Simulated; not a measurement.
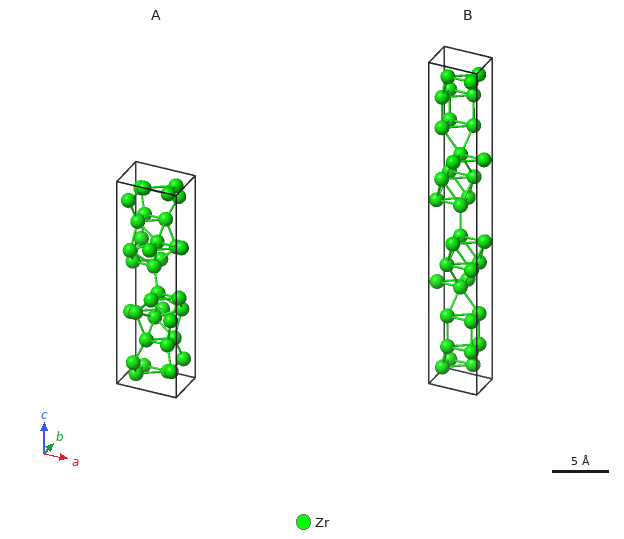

Two geometries of solid Zr (built on the alpha-boron_166 type) (coarse preliminary run), drawn at one scale. One is the start of a relaxation, the other its converged end. A ball-and-stick model of the conventional cell (3 times the calculation's cell), seen slightly off an axis. Lengths and directions refer to the drawn axes.

Level of theory: DFT PBEsol, scalar-relativistic, plane waves, PAW. (plane-wave cutoff 420 eV; k-point mesh 3 × 3 × 3; occupations gaussian; smearing width 0.1 eV; no spin polarisation; cell and atoms relaxed; force threshold 0.04 eV/Å; at most 70 steps)

### Which of the two is the end point?

Structure B is the relaxed one. Case: alpha-boron type (R-3m, No. 166). The largest moves relative to the cell, 0.59 Å, are those of Zr atoms. Cell: a = b 7.407 → 5.995 Å (−19.1 %), c 18.949 → 30.110 Å (+58.9 %). Volume +4.1 %. Some distances before and after: Zr–Zr 2.711 → 4.806 Å, Zr–Zr 4.766 → 2.985 Å, Zr–Zr 4.375 → 3.075 Å, Zr–Zr 2.641 → 3.010 Å. New near contacts form: Zr–Zr (4.37 → 3.08 Å), Zr–Zr (4.77 → 2.98 Å). Near contacts open: Zr–Zr (2.71 → 4.81 Å). Among the angles between lasting bonds that change: Zr–Zr–Zr 108.9° → 61.3°, Zr–Zr–Zr 60.1° → 107.4°, Zr–Zr–Zr 107.0° → 62.9°. The space group stays R-3m (No. 166). After 19 accepted moves (23 points after the start) the energy has fallen by 902 meV per atom. Largest force component: 2.3 eV/Å at the start, 0.021 eV/Å at the end. The pressure goes from 15.83 to −0.08 GPa. The line search rejected the trial steps at points 7, 13 of the run, counted from 0. At 2 points the geometry stayed and the basis and grid were re-selected for the new cell (energy shift of 68.8 meV per atom at most each time). The run took about 4 core-minutes on a shared host.
